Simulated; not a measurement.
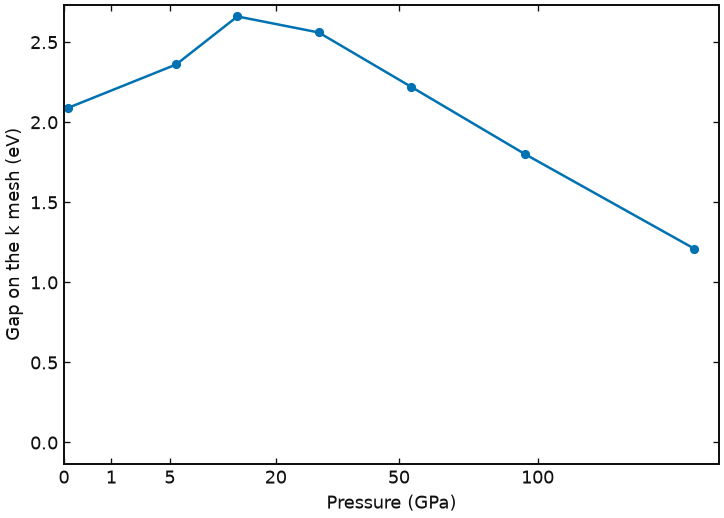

Smallest gap on the k mesh (the pressure axis goes as the square root).

System: zincblende ZnS, space group F-43m, 2 atoms in the primitive cell; at the first point, cubic a = 5.356 Å, relaxed at zero pressure beforehand. The cell is squeezed uniformly and kept in this structure, whether or not it stays the stable one. PBEsol, all-electron LAPW, no spin polarisation, no spin-orbit coupling, 14×14×14 k mesh, Fermi-Dirac smearing of 0.1 eV.

### How does the gap change along the series?

The gap first widens from 2.09 eV to 2.66 eV at 13 GPa, then narrows to 1.21 eV at 177 GPa.

```csv
pressure,gap (eV),V/V0
0 GPa,2.09,1.00
6 GPa,2.36,0.94
13 GPa,2.66,0.88
29 GPa,2.56,0.80
54 GPa,2.22,0.72
95 GPa,1.80,0.64
177 GPa,1.21,0.55
```

LDA, GGA and most meta-GGA functionals understate gaps.

Run times: 7 timed runs behind this (inputs of 2 atoms) took 35 to 50 s of wall time each (median 42 s), on one thread of Arm Neoverse V2. The hosts were shared with other jobs. The program was a development build.
